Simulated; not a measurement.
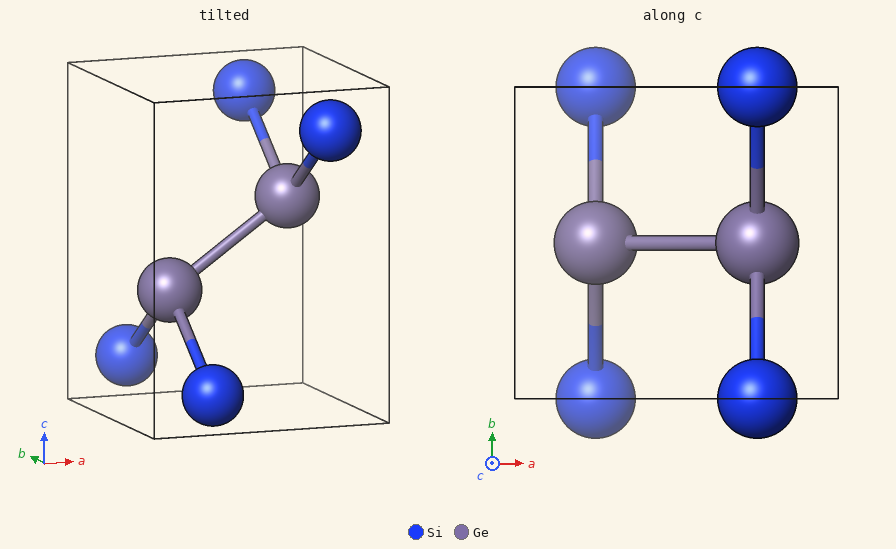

Drawn in the ball-and-stick manner and seen slightly off an axis and along the c axis. The frame is the conventional unit cell; atoms at its boundary are shown with their periodic copies.

SiGe, space group Pmma (No. 51), a = 4.078 Å, b = 3.931 Å, c = 5.537 Å, α = 90.00°, β = 90.00°, γ = 90.00°. It goes back to a structure type filled with these elements by a generator (whether the compound takes this form wasn't checked). The cell was then strained or its atoms displaced on purpose. A calculation with the program used it as input.

This one geometry was computed with an electronic-structure code (DFT, plane waves, PAW) at three levels of theory: HSE06, r2SCAN and PBE. It was relaxed with r2SCAN and then strained.

### Which level gives the highest pressure at this volume, and what does that say about its equilibrium volume?

Highest: PBE (-0.7 GPa), which points to the largest equilibrium volume. Lowest, with the smallest volume: HSE06 (-2.7 GPa) and r2SCAN (-2.9 GPa). Levels within 0.5 GPa of each other can't be told apart.

### How does the band gap change with the level of theory?

PBE: a gap of 0.06 eV, indirect; r2SCAN: a gap of 0.31 eV, indirect; HSE06: a gap of 0.71 eV, indirect.

### Collect the results in a table.

| level | cutoff (eV) | k-mesh of the run's cell | gap (eV) | pressure (GPa) |
| --- | --- | --- | --- | --- |
| HSE06 | 420 | 4×4×4 | 0.71 | -2.7 |
| r2SCAN | 500 | 6×6×6 | 0.31 | -2.9 |
| PBE | 420 | 6×6×6 | 0.06 | -0.7 |

Gaps are taken on the k-mesh, the band path or extra points of each run.

Wall times with 4 atoms in the input: PBE single point, 3.2 s; r2SCAN single point, 6.7 s; HSE06 single point, 57 s. They ran on 4 threads (processor not recorded). This isn't a like-for-like benchmark. The program was a development build.
